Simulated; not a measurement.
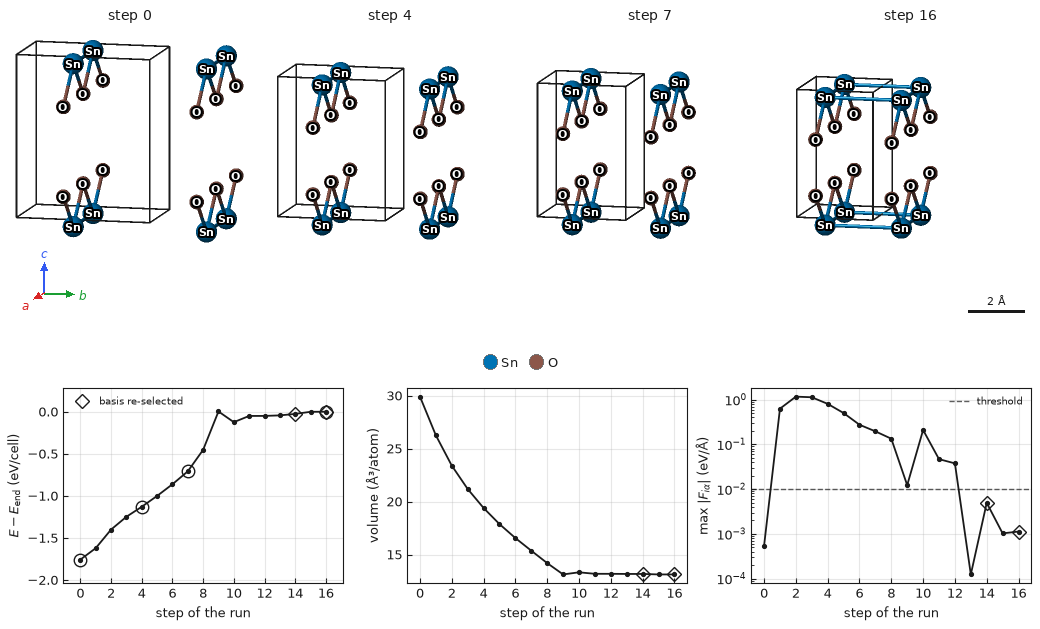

Frames of a relaxation of a crystal of SnO2 (a generated structure, set up in Pmmm), marked on the history of the run. Style: ball-and-stick. Shown: the cell of the calculation, repeated 2 × 2 × 1 with one cell outlined, slightly off an axis.

The run lets cell and atoms move.

The calculation used Kohn-Sham DFT of a periodic cell, PBE, built-in PAW.

Input file:
```yaml
crystal:
  lattice:
    - [3.02327, 0.0, 0.0]
    - [0.0, 4.96468, 0.0]
    - [0.0, 0.0, 5.97696]
  atoms:
    - { symbol: Sn, position: [0.5, 0.5, 0.0] }
    - { symbol: O, position: [0.0, 0.5, 0.77572] }
    - { symbol: O, position: [0.0, 0.5, 0.22428] }
hamiltonian:
  xc: pbe
  pseudopotentials: { kind: paw }
kpoints:
  mp_grid: { grid: [9, 6, 5] }
scf:
  occupations: { method: fermi_dirac, width: 0.05 }
output:
  forces: true
  stress: true
  eigenvalues: true
  write_density: true
  write_potential: true
  elf: true
  volumetric_format: npy
relax:
  f_tol: 0.01
  max_steps: 40
  cell: { stress_tol: 0.05, p_target: 30.0 }
```

Run as
```bash
dft run input.yaml --threads 2 --pin off --max-ram 5632MiB --backend cpu --events-out ev --progress --plain --runs-dir out
```

> Describe the path.

The largest moves relative to the cell, 0.26 Å, are those of O atoms. Sn stays in place. The volume changes by −56.1 %, with a 3.023 → 2.964 Å (−1.9 %), b 4.965 → 2.835 Å (−42.9 %), c 5.977 → 4.685 Å (−21.6 %). Near-neighbour distances that change, for instance: Sn–Sn 4.965 → 2.835 Å, Sn–Sn 3.023 → 2.964 Å, O–Sn 2.020 → 1.977 Å. The space group stays Pmmm (No. 47). Over 14 accepted moves (16 points after the start) the energy rises by 1.757 eV per cell of the calculation. With the target pressure of 30 GPa, the enthalpy E + pV changes by −7.669 eV per cell of the calculation. The largest force component goes from 0.00054 to 0.0011 eV/Å. Pressure: 0.47 GPa at the start and 29.98 GPa at the end. At 2 points the geometry stayed and the basis and grid were re-selected for the new cell (energy shift of 17.3 meV per cell of the calculation at most each time). Energy changes below include the shifts from bases selected anew. From step 0 to 4: O atoms move most (0.19 Å), volume −35.1 %, energy +0.628 eV per cell of the calculation. From step 4 to 7: O atoms move most (0.06 Å), volume −20.8 %, energy +0.421 eV per cell of the calculation. From step 7 to 16: O atoms move most (0.03 Å), volume −14.6 %, energy +0.708 eV per cell of the calculation.

```csv
step,"E − E(0), meV/atom","largest force component, eV/Å","pressure, GPa","volume, Å³/atom",note
0,0.00,0.0005,0.47,29.904,
1,45.34,0.6270,6.10,26.250,
2,118.96,1.1645,11.27,23.392,
3,169.70,1.1278,14.30,21.187,
4,209.36,0.8033,16.27,19.394,
5,252.23,0.5013,18.36,17.874,
6,298.51,0.2743,20.59,16.557,
7,349.58,0.1952,22.44,15.363,
8,434.81,0.1337,26.09,14.193,
9,586.81,0.0122,30.56,13.124,
10,544.42,0.2092,29.10,13.324,
11,569.04,0.0467,30.22,13.183,
12,569.13,0.0376,29.65,13.182,
13,571.26,0.0001,30.00,13.170,
14,577.04,0.0049,29.48,13.170,"same geometry, new basis"
15,585.46,0.0010,30.01,13.123,
16,585.70,0.0011,29.98,13.123,"same geometry, new basis"
```

Limits of the set-up: without a dispersion correction the spacing of layers or molecules that only dispersion holds together is unreliable.

Time and hardware: the PBE cell relaxation behind this (3 atoms in its input) took 47 s of wall time on 2 threads of Arm Neoverse V1, with a peak memory of 0.41 GiB. The host was shared, and the program was a development build.
